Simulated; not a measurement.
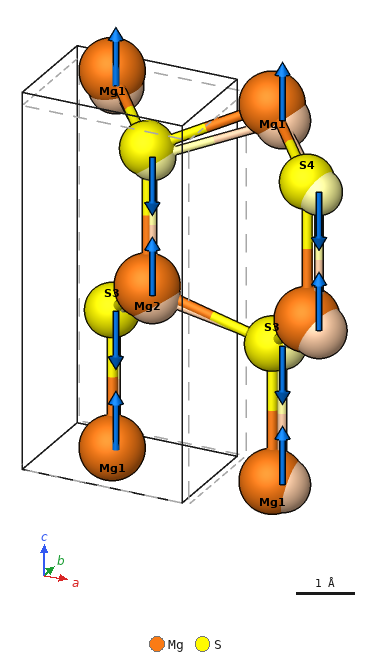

A crystal of MgS (built on the wurtzite type) at its r2SCAN-relaxed geometry, drawn pale, and a changed version of it, drawn solid. The blue arrows show how the atoms are displaced (without the part that the change of the cell carries along), magnified 20 times. A ball-and-stick model of the cell of the calculation, repeated 2 × 1 × 1 with one cell outlined, seen slightly off an axis.

The calculation used DFT, HSE06, plane waves, PAW. (plane-wave cutoff 420 eV; k-point mesh 6 × 6 × 4; occupations fixed; no spin polarisation)

**What was done to the structure, and with what result?**

The cell is strained by +3.6 % along c and −4.0 % across it (volume −4.5 %). The atoms and the free axis were relaxed with r2SCAN under that strain, and this is a single point on that geometry. It costs 24.5 meV per atom. The pressure goes from 0.0 to 3.0 GPa. The principal stresses (compression positive) are 0.0 GPa along c and 4.4 GPa across it. The forces stay under 0.01 eV/Å. Near-neighbour distances before and after: Mg–S 2.452 → 2.409 to 2.440 Å. The space group stays P6_3mc (No. 186).

Of two timed runs behind this (HSE06 single point; inputs of 4 atoms), the shorter took 64 s of wall time and the longer 68 s, on 2 threads of Arm Neoverse V2. Launch command: `dft run input.yaml --threads 2 --pin off --max-ram 2211MiB --backend cpu --events-out ev --progress --plain --runs-dir out`. The hosts were shared, so the times are rough. The program was a development build.
